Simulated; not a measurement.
System: AgF.

Computed with an electronic-structure code: relaxed lattice of one prototype by several density functionals, zero stress, symmetry kept, spin-unpolarised plane waves.

```json
{"setting": "prototype", "value": "NiAs"}
{"setting": "atoms in cell", "value": "4"}
{"setting": "periodic directions", "value": "3"}
```

Predict the volume per atom by functional. The cases: HSE06; PBE; r2SCAN; PBEsol; LDA.

The least value, 12.826 Å³, is that of LDA, and the largest, 15.933 Å³, that of PBE. In rising order: LDA (12.826), PBEsol (13.718), r2SCAN (14.350), HSE06 (15.658), PBE (15.933), in Å³. The lattice constant a, in Å, is 3.434 for HSE06, 3.474 for PBE, 3.161 for r2SCAN, 3.039 for PBEsol and 2.937 for LDA. The lattice constant c, in Å, is 6.132 for HSE06, 6.098 for PBE, 6.632 for r2SCAN, 6.861 for PBEsol and 6.868 for LDA.

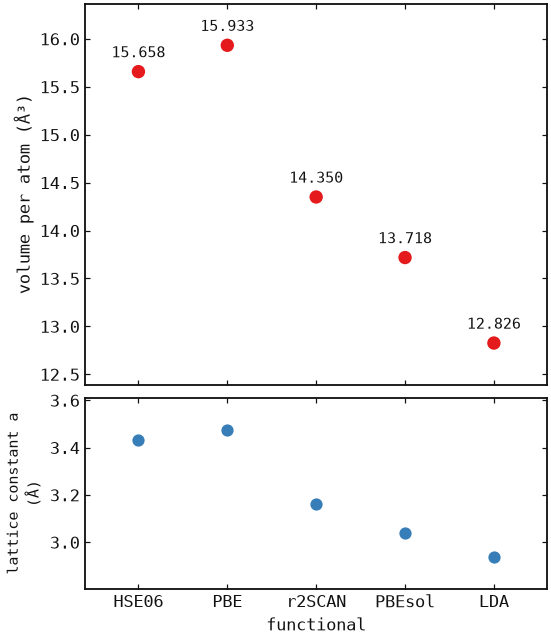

Time and hardware: 5 timed runs behind this (inputs of 4 atoms) needed 70 s to 6.3 min of wall time each (median 1.8 min), on 2 threads of Intel Xeon at 2.5 GHz (Skylake/Cascade Lake). The hosts were shared, and the program was a development build.
